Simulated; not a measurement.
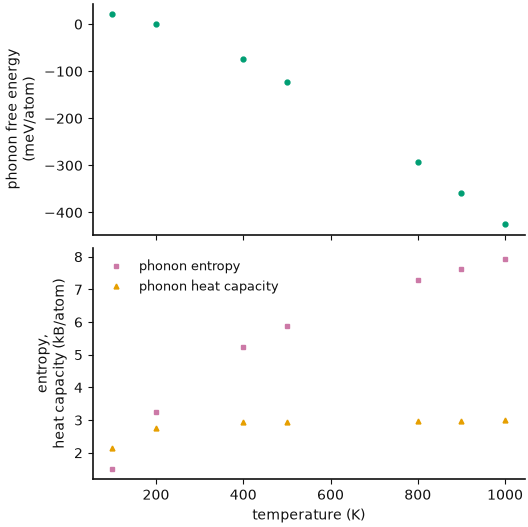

The picture above shows the phonon free energy, phonon entropy and phonon heat capacity against temperature for ZrAs, space group Pm-3m (No. 221) (cell built by us, not taken from a database).

The given structure:
```xyz
2
Lattice="3.3175 0.0000 0.0000 0.0000 3.3175 0.0000 0.0000 0.0000 3.3175" Properties=species:S:1:pos:R:3 pbc="T T T"
Zr    0.0000    0.0000    0.0000
As    1.6587    1.6587    1.6587
```

Calculation: plane-wave density functional theory, PAW datasets, Gaussian smearing 0.15 eV: harmonic lattice thermodynamics at fixed volume from displacements in the supercell given; kB is Boltzmann's constant. Level: PBEsol, no spin polarisation.

```
            setting      value
            PAW set     soft_2
        wave cutoff     420 eV
       symmetry use   detected
k mesh of unit cell   10×10×10
          supercell  (2, 2, 2)
```

The points at temperature 300 K, 600 K and 700 K are left out of the plot. What values does the calculation give there?

```tsv
temperature (K)	phonon free energy (meV/atom)	phonon entropy (kB/atom)	phonon heat capacity (kB/atom)
300	-33	4.387	2.883
600	-175	6.422	2.970
700	-233	6.881	2.978
```

Caveats: a metal or a gap under 0.1 eV, low and unstable modes depend on mesh and smearing.

Timing: the PBEsol phonon run behind this took 51 s of wall time on 4 threads of Arm Neoverse V1, with a peak memory of 1.6 GiB. Command: `dft run input.yaml --threads 4 --pin off --max-ram 8192MiB --backend cpu --events-out ev --progress --plain --runs-dir out`. The host was shared, and the program was a development build.
